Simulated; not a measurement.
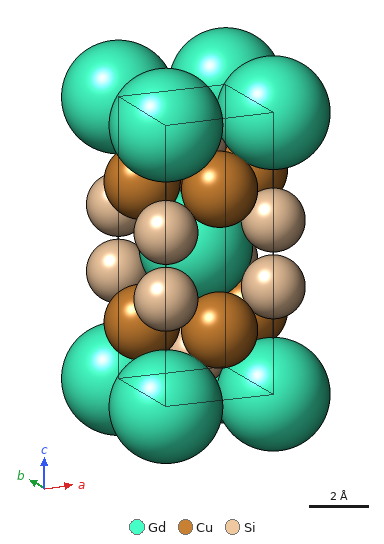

Space-filling representation of a periodic structure, projected slightly off an axis. The parallelepiped is the conventional unit cell.

GdCu2Si2, ThCr₂Si₂ type, space group I4/mmm (No. 139), a = 4.012 Å, b = 4.012 Å, c = 9.971 Å, α = 90.00°, β = 90.00°, γ = 90.00°. The initial geometry was a structure type known for this compound. Earlier steps of the study may have refined or changed the cell and positions. It went into a calculation with the program.

This one geometry was computed with an electronic-structure code (DFT, plane waves, PAW) at three levels of theory: LDA, r2SCAN and PBEsol.

Which level gives the highest pressure at this volume, and what does that say about its equilibrium volume?

Highest: r2SCAN (-2.0 GPa), which points to the largest equilibrium volume. Lowest, with the smallest volume: LDA (-8.0 GPa). Levels within 0.5 GPa of each other can't be told apart.

How does the band gap change with the level of theory?

All levels give a metal.

Collect the results in a table.

| level | cutoff (eV) | k-mesh of the run's cell | gap (eV) | pressure (GPa) | absolute moment (μB/atom) |
| --- | --- | --- | --- | --- | --- |
| LDA | 420 | 10×10×10 | metal | -8.0 | 1.42 |
| r2SCAN | 500 | 10×10×10 | metal | -2.0 | 1.46 |
| PBEsol | 420 | 10×10×10 | metal | -4.6 | 1.43 |

Gaps are taken on the k-mesh, the band path or extra points of each run.

Wall-clock times with 5 atoms in the input: PBEsol single point, 26 s; LDA single point, 36 s; r2SCAN single point, 2.1 min. They ran on 4 threads of AMD EPYC (Zen 3). Launch command: `dft run input.yaml --threads 4 --pin off --max-ram 8192MiB --backend cpu --events-out ev --progress --plain --runs-dir out`. The times give a sense of scale, and aren't a controlled comparison. The hosts were shared with other jobs. The program was a development build.
